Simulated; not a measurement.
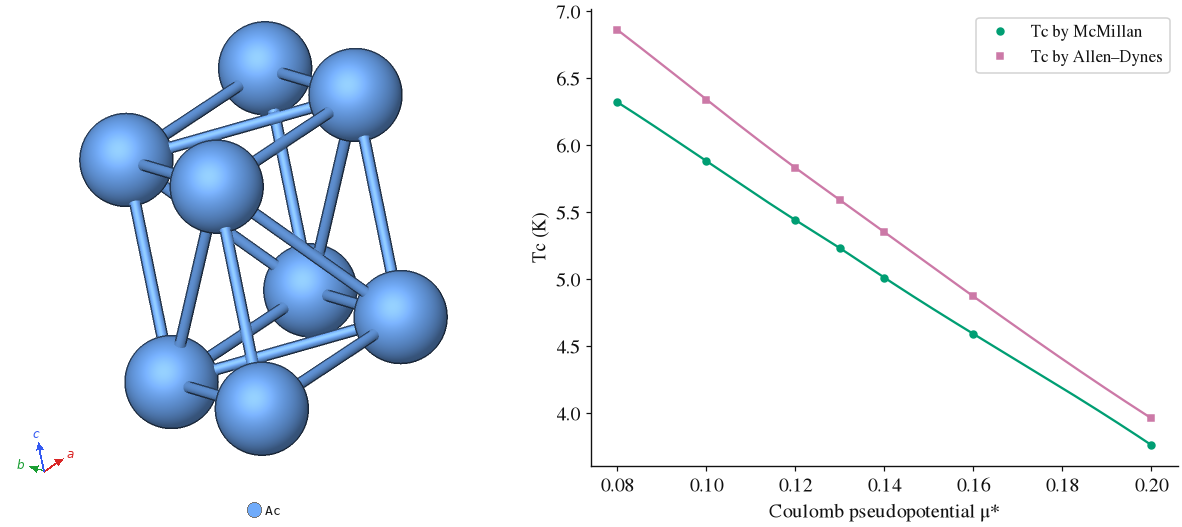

How it was computed, with an electronic-structure code: plane-wave density functional theory, PAW datasets, Methfessel-Paxton smearing 0.2 eV: electron-phonon coupling from a displaced supercell and closed forms of the transition temperature against the Coulomb pseudopotential; spin fluctuations left out. Level: PBE, no spin polarisation.

- PAW set: soft_2
- wave cutoff: 600 eV
- k mesh: 12×12×12
- supercell: (3, 3, 3)
- fine mesh: 24×24×24

Cell as given: a = 4.004 Å, b = 4.004 Å, c = 4.004 Å, α = 60.00°, β = 60.00°, γ = 60.00°; 1 atom.

**Figure.** Tc by McMillan and Tc by Allen–Dynes against Coulomb pseudopotential μ* for Ac, space group Fm-3m (No. 225). The cell is drawn beside the plot.

The Tc by McMillan falls from 6.32 K at Coulomb pseudopotential μ* 0.08 to 3.76 K at 0.20. The Tc by Allen–Dynes falls from 6.86 K at Coulomb pseudopotential μ* 0.08 to 3.96 K at 0.20. The electron-phonon coupling λ is 1.22. The logarithmic mean phonon energy is 5.54 meV. The density of states at the Fermi level, per spin, is 1.12 1/eV/cell.

Limits of the calculation: no spin-orbit coupling, which matters for these elements; not converged in the fine mesh; small supercell, couplings not converged in it.

Cost: the PBE phonon run behind this took 3.7 min of wall time on 8 threads of Intel Xeon Platinum 8488C (Sapphire Rapids), with a peak memory of 12 GiB. The command was `dft run input.yaml --threads 8 --pin off --max-ram 15360MiB --backend cpu --events-out ev --progress --plain --runs-dir out`. The host was shared, and the program was a development build.
